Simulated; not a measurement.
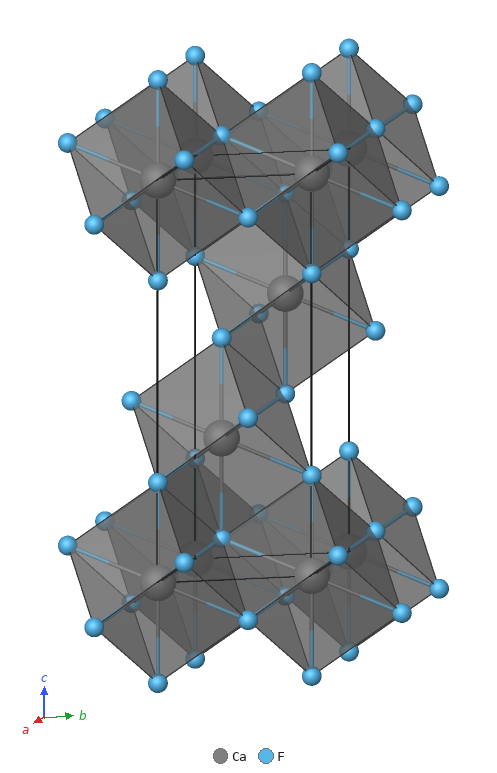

Structure drawing (polyhedral), viewed slightly off an axis. The edges of the conventional unit cell are marked. Some atoms of the next cells are drawn as well.

CaF$_{2}$, space group R-3m (No. 166), a = 3.846 Å, b = 3.846 Å, c = 9.768 Å, α = 90.00°, β = 90.00°, γ = 120.00°. The cell started as a structure type filled with these elements by a generator (whether the compound takes this form wasn't checked). The cell was then strained or its atoms displaced on purpose. It went into a calculation with the program.

This one geometry was computed with an electronic-structure code (DFT, plane waves, PAW) at three levels of theory: PBE, r2SCAN and HSE06. It was relaxed with r2SCAN and then strained.

Which level gives the highest pressure at this volume, and what does that say about its equilibrium volume?

Highest: PBE (0.3 GPa), which points to the largest equilibrium volume. Lowest, with the smallest volume: r2SCAN (-2.9 GPa). Levels within 0.5 GPa of each other can't be told apart.

How does the band gap change with the level of theory?

PBE: a gap of 7.16 eV, indirect; r2SCAN: a gap of 7.82 eV, indirect; HSE06: a gap of 9.22 eV, indirect.

Collect the results in a table.

| level | cutoff (eV) | k-mesh of the run's cell | gap (eV) | pressure (GPa) |
| --- | --- | --- | --- | --- |
| PBE | 420 | 8×8×8 | 7.16 | 0.3 |
| r2SCAN | 500 | 8×8×8 | 7.82 | -2.9 |
| HSE06 | 420 | 6×6×6 | 9.22 | -1.6 |

Gaps are taken on the k-mesh, the band path or extra points of each run.

Wall times with 3 atoms in the input: PBE single point, 0.96 s; r2SCAN single point, 1.8 s; HSE06 single point, 26 s. They ran on 4 threads of Arm Neoverse V2. Launch command: `dft run input.yaml --threads 4 --pin off --max-ram 3686MiB --backend cpu --events-out ev --progress --plain --runs-dir out`. Each time covers all that its run computed. The hosts were shared, so the times are rough. The program was a development build.
